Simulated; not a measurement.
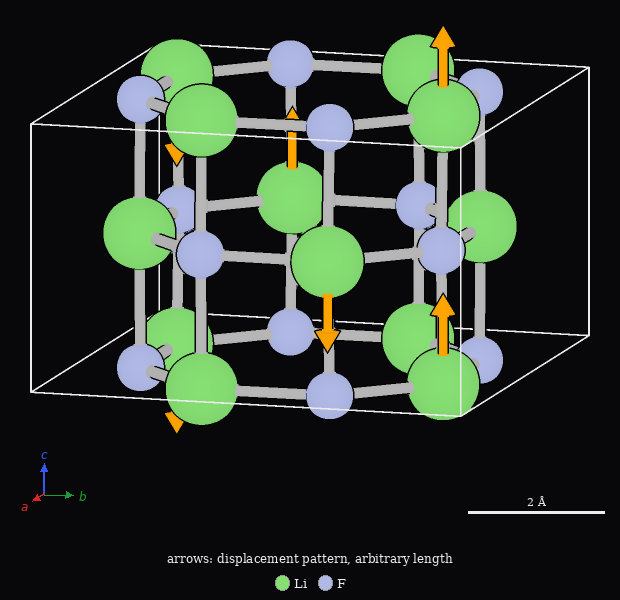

One vibrational mode of a crystal of LiF (a generated structure) at the zone centre. The orange arrows are the displacements of the atoms (eigenvector over the root of the mass), of arbitrary overall length and sign. A ball-and-stick model of the conventional cell (2 times the calculation's cell), seen slightly off an axis. Lengths and directions refer to the drawn axes.

All numbers below come from DFT PBE, scalar-relativistic, plane waves, PAW. (plane-wave cutoff 420 eV; k-point mesh 8 × 8 × 8; occupations fixed; no spin polarisation)

Frequencies are those without the non-analytic (LO–TO) term.

> What mode is this, and where does it lie in the spectrum?

This is the E_g mode (doubly degenerate; one member of the set is drawn) at 346 cm⁻¹, optical level 9 of 16, counted from below, Raman-active by symmetry. The F atoms hardly move; atoms of one kind move against one another, with no net shift of their sublattice; it stretches the F–Li bonds (2.02 Å).

Run time: the PBE phonon run behind this took 23 min on one thread of Arm Neoverse V1, with a peak memory of 2.2 GiB. Command: `dft run input.yaml --threads 1 --pin off --max-ram 2560MiB --backend cpu --events-out ev --progress --plain --runs-dir out`. The host was shared with other jobs. The program was a development build.
